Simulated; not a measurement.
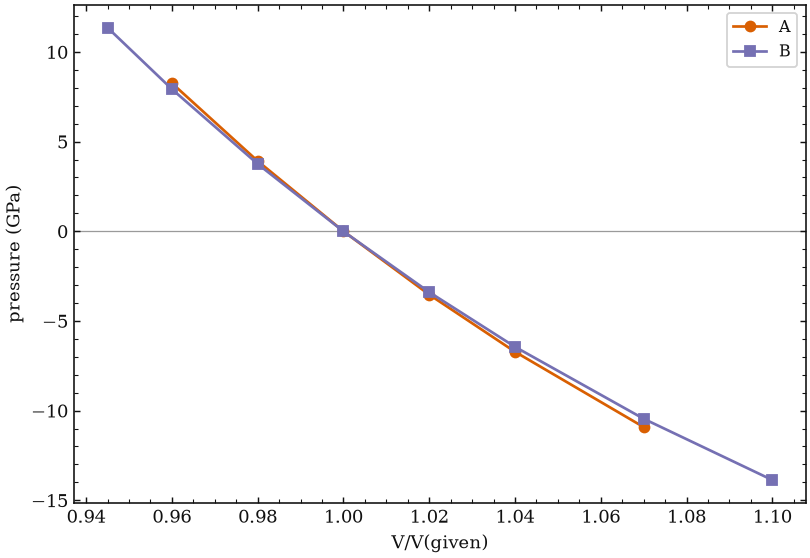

The plot gives the computed pressure against V/V(given), with one curve for each functional, for ThN (space group Fm-3m). The labels are replaced by letters. In alphabetical order the cases are: PBE; r2SCAN.

Method: plane-wave density functional theory, PAW datasets, Gaussian smearing 0.05 eV: equation of state, the given cell scaled in volume with shape and atoms relaxed at each volume; third-order Birch-Murnaghan fit. All runs: no spin polarisation.

PAW set soft_2; k mesh 12×12×12.

### Which letter stands for which functional?

A: r2SCAN; B: PBE.

Cost: 14 of the runs behind this (inputs of 2 atoms) took 1.7 to 22 s of wall time each (median 4.8 s), on 2 threads (processor not recorded). The program was a development build.
